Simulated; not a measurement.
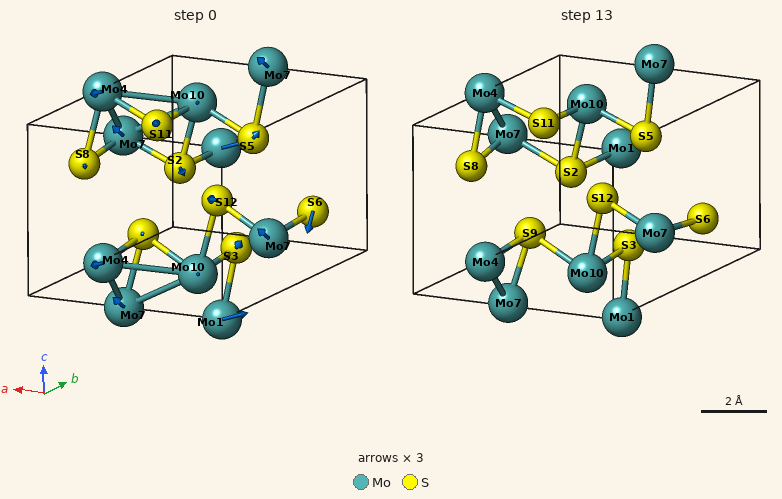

The structure of solid MoS₂ (built on the ZrS2-164 type type) before (left) and after (right) a relaxation, at one scale. The blue arrows give the displacements (the part carried along by the change of the cell is left out), 3 times their true length.

A ball-and-stick model of the cell of the calculation, seen from a free direction.

Case: shaken.

All numbers below come from DFT, PBEsol, plane waves, PAW. (plane-wave cutoff 420 eV; k-point mesh 6 × 6 × 4; occupations fermi dirac; smearing width 0.05 eV; no spin polarisation; cell and atoms relaxed; force threshold 0.01 eV/Å; at most 120 steps)

Q: What changed between the two?

A: Mo1 moves most relative to the cell: 0.29 Å along [−3 2 1]. By element the largest moves are Mo 0.29 Å, S 0.27 Å. The drawn cell changes as follows: a 6.211 → 6.414 Å (+3.3 %), b 6.339 → 6.414 Å (+1.2 %), c 6.047 → 5.947 Å (−1.7 %), α 90.3° → 90.0°, γ 120.5° → 120.0°; the volume changes by +3.3 %. Near-neighbour distances that change, for instance: Mo1–Mo4 3.153 → 2.768 Å, Mo1–Mo7 3.079 → 2.768 Å, Mo4–Mo10 3.009 → 3.218 Å, Mo4–Mo7 2.966 → 2.768 Å. Bond angles that change, for instance: Mo1–S6–Mo7 79.2° → 94.7°, Mo1–S6–Mo4 80.9° → 94.7°, Mo4–S5–Mo7 84.8° → 95.2°. The space group (tolerance 0.01 Å) goes from P1 (No. 1) to P3m1 (No. 156). The energy falls by 1.394 eV per cell of the calculation in 11 accepted moves (13 points after the start). Largest force component: 2.9 eV/Å at the start, 0.0036 eV/Å at the end. Pressure: 3.11 GPa at the start and 0.00 GPa at the end. The line search rejected the trial step at point 5 of the run, counted from 0. At 1 point the geometry stayed and the basis and grid were re-selected for the new cell (energy shift of 0.8 meV per cell of the calculation at most each time). Cost: 2.4 min on 1 × NVIDIA H100 80GB HBM3 with 2 threads of AMD EPYC 7R13 Processor (Zen 3), on a shared host, peak memory 1.1 GiB.
